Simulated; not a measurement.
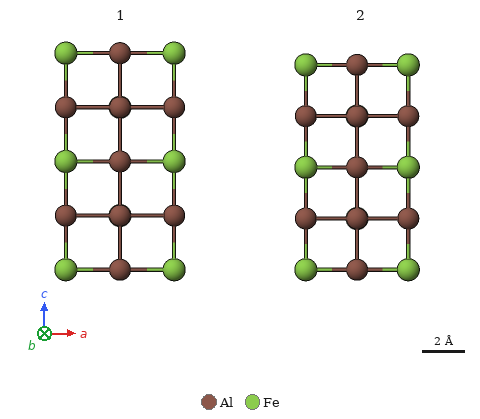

Two geometries of solid Al3Fe (a generated structure, set up in Im-3m) (coarse preliminary run), drawn at one scale. One is the start of a relaxation, the other its converged end. A ball-and-stick model of the conventional cell (2 times the calculation's cell), repeated 1 × 1 × 2 with one cell outlined, seen along the b axis. Lengths and directions refer to the drawn axes.

The calculation used DFT PBE, scalar-relativistic, plane waves, PAW. Set-up: plane-wave cutoff 420 eV; k-point mesh 6 × 6 × 6; occupations gaussian; smearing width 0.1 eV; collinear spin; cell and atoms relaxed; force threshold 0.04 eV/Å; at most 70 steps.

Which one is relaxed?

Answer. Structure 1 is the relaxed one. After 3 accepted moves (4 points after the start) the energy has fallen by 0.465 eV per cell of the calculation. All forces vanish by symmetry, so only the cell relaxes. Pressure: 14.49 GPa at the start and 0.30 GPa at the end. At 1 point the geometry stayed and the basis and grid were re-selected for the new cell (energy shift of 10.4 meV per cell of the calculation at most each time). No atom moves by more than 0.005 Å relative to the cell. The drawn cell changes as follows: a = b = c 4.972 → 5.257 Å (+5.7 %); the volume changes by +18.2 %. Some distances before and after: Al–Fe 2.486 → 2.628 Å, Al–Al 2.486 → 2.628 Å. The space group stays Im-3m (No. 229). The run took 27 s on 1 thread of Intel(R) Xeon(R) Processor @ 2.50GHz (Skylake/Cascade Lake), with other jobs on the host, peak memory 0.38 GiB.
